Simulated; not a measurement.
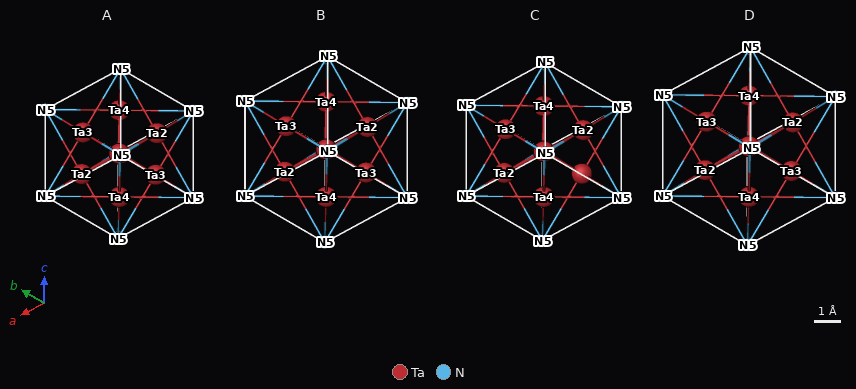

4 geometries from one relaxation of solid Ta4N (a generated structure, set up in Pm-3m) (coarse preliminary run), in shuffled order. Style: ball-and-stick. Shown: the cell of the calculation, from a free direction.

Computed with DFT PBE, scalar-relativistic, plane waves, PAW. Settings: plane-wave cutoff 420 eV; k-point mesh 4 × 4 × 4; occupations gaussian; smearing width 0.1 eV; no spin polarisation; cell and atoms relaxed; force threshold 0.04 eV/Å; at most 70 steps.

Q: Order the frames from highest to lowest energy.

A: A, C, B, D. They are steps 0, 1, 2, 7, at +2194 meV per atom, +922 meV per atom, +288 meV per atom relative to the last. The energy falls by 2194 meV per atom in 5 accepted moves (7 points after the start). All forces vanish by symmetry, so only the cell relaxes. Pressure: 128.37 GPa at the start and 0.07 GPa at the end. At 2 points the geometry stayed and the basis and grid were re-selected for the new cell (energy shift of 42.7 meV per atom at most each time). No atom moves by more than 0.005 Å relative to the cell. Cell: a = b = c 4.164 → 4.858 Å (+16.7 %). Volume +58.8 %. Near-neighbour distances that change, for instance: N–Ta 2.944 → 3.435 Å, Ta–Ta 2.944 → 3.435 Å, Ta–Ta 2.082 → 2.429 Å. The space group stays Pm-3m (No. 221). Cost: 17 s on 1 thread of Intel(R) Xeon(R) Platinum 8259CL CPU @ 2.50GHz (Skylake/Cascade Lake) (shared host), peak memory 0.44 GiB.

Limits of the set-up: the k-point mesh may be coarse for a cell with partly filled bands.
